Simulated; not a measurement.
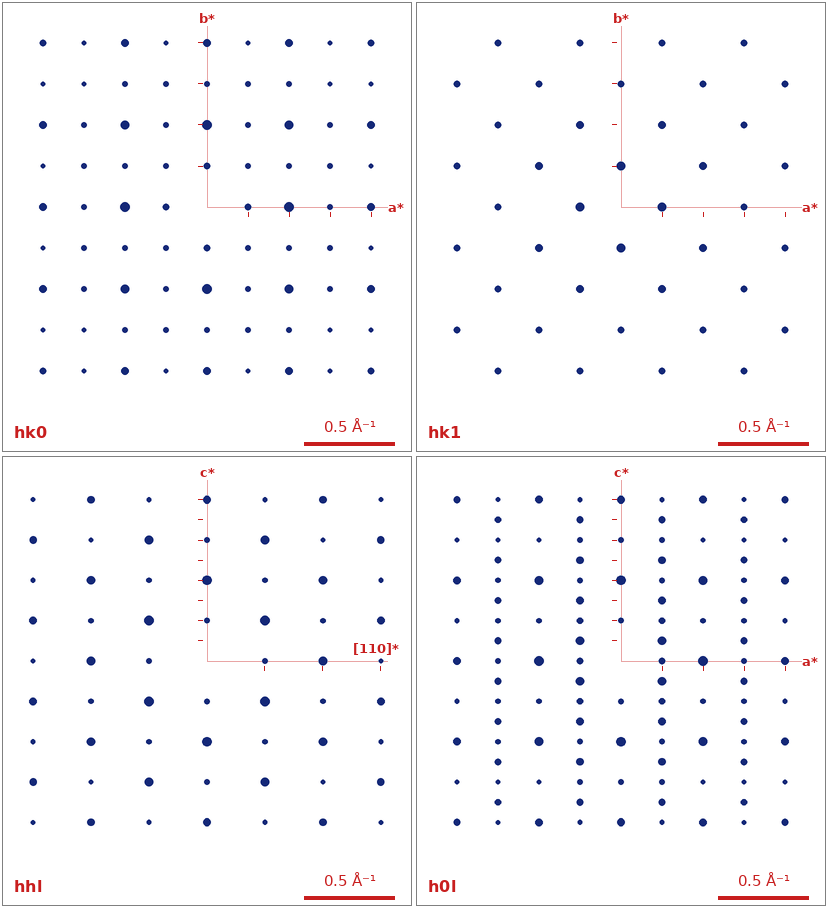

Simulated precession-type sections (X-rays; kinematic intensities, B = 0.5 Å²). The ticks mark integer indices of the conventional cell.

The compound is ThSb. Structure: the geometry relaxed at fixed volume with DFT PBE, scalar-relativistic, plane waves, PAW; the starting structure was generated, so it need not be a known form of this composition.

**Read the reciprocal cell and give the direct cell.**

a* = 0.230, b* = 0.230, c* = 0.113 Å⁻¹; the cell is tetragonal with a = 4.34 Å, c = 8.83 Å.

**List the systematic absences.**

Reflections are present only under these conditions. hkl: no condition; hk0: no condition; h0l: no condition; hhl: l = 2n; h00: no condition; 00l: l = 2n. The lattice is primitive (P). Further gaps, such as 0 2 1, 2 0 1, 2 0 3, come from atoms on special positions, not from the group's general conditions.

**Which space groups fit?**

The intensities have Laue symmetry 4/mmm (the hk0 layer shows 4mm, hk1 shows 4mm). With these conditions the candidates are P4_2mc (No. 105), P-42c (No. 112), P4_2/mmc (No. 131). Diffraction geometry alone does not choose among them; the structure has P4_2/mmc.

Timing: the PBE fixed-volume relaxation behind this (4 atoms in its input) needed 40 s on 2 threads (processor not recorded). The program was a development build.
